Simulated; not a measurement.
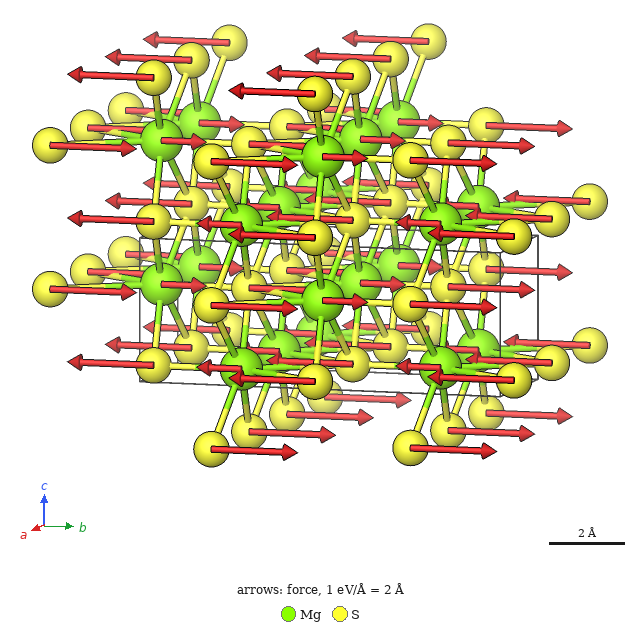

Starting geometry of crystalline MgS (built on the TlCl-63 type type) with the computed forces as red arrows. The picture is a ball-and-stick view of the conventional cell (2 times the calculation's cell), repeated 2 × 1 × 2 with one cell outlined, seen slightly off an axis. Lengths and directions refer to the drawn axes.

Theory: DFT, PBEsol, plane waves, PAW. (plane-wave cutoff 420 eV; k-point mesh 6 × 6 × 6; occupations fermi dirac; smearing width 0.03 eV; no spin polarisation; cell and atoms relaxed; force threshold 0.01 eV/Å; at most 120 steps)

### What follows when this structure is relaxed?

It isn't relaxed: the largest force vector, on S atoms, is 1.23 eV/Å. The final displacements follow the starting forces only in part (cosine between the two patterns 0.57). The largest moves relative to the cell, 0.59 Å, are those of Mg atoms. By element the largest moves are Mg 0.59 Å, S 0.08 Å. The volume changes by +13.6 %, with a 3.550 → 3.549 Å (0.0 %), b 10.157 → 12.615 Å (+24.2 %), c 3.920 → 3.586 Å (−8.5 %). Near-neighbour distances that change, for instance: Mg–S 3.153 → 4.155 Å, Mg–S 2.662 → 2.539 Å, Mg–S 2.472 → 2.550 Å. Bond angles that change, for instance: S–Mg–S 83.4° → 96.5°, Mg–S–Mg 96.6° → 83.5°, Mg–S–Mg 83.6° → 88.7°. The space group stays Cmcm (No. 63). The energy falls by 187 meV per atom in 10 accepted moves (13 points after the start). The largest force component goes from 1.2 to 0.00097 eV/Å. The pressure goes from −0.98 to 0.00 GPa. The line search rejected the trial step at point 7 of the run, counted from 0. The SCF was repeated twice at an unchanged geometry on a basis and grid sized afresh for the cell, which shifted the energy by 2.7 meV per atom at most. Cost: 17 s on 2 threads of AMD EPYC 7R13 Processor (Zen 3) (shared host), peak memory 0.62 GiB.
